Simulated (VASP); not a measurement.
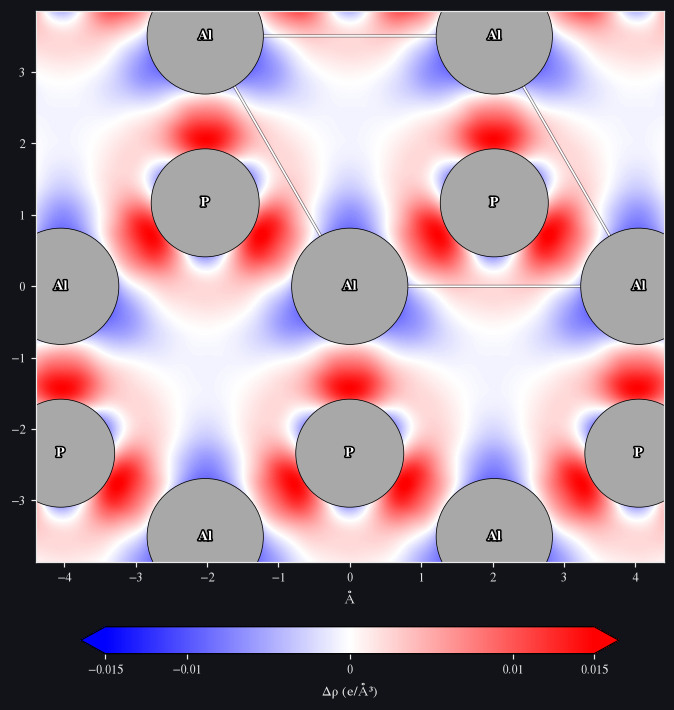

AlP. Difference of the valence pseudo-densities of two functionals at the same geometry, on the (001) plane of the calculation cell: one of PBE and r2SCAN less the other.

Both computed with VASP (plane waves, PAW), on the same k-point mesh. Grey discs cover the atomic cores.

Which was subtracted from which, and what does the map show?

It is r2SCAN less PBE. Against PBE, r2SCAN gives more density around P (+0.006 e/Å³ on average at 0.9 Å from the nucleus) and a change of +0.010 e/Å³ at the midpoint of Al–P.

Time and hardware: of two timed runs behind this, the shorter took 43 s of wall time and the longer 2.1 min, on one MPI rank of Intel Xeon Platinum 8175M (Skylake/Cascade Lake). Shared hosts.
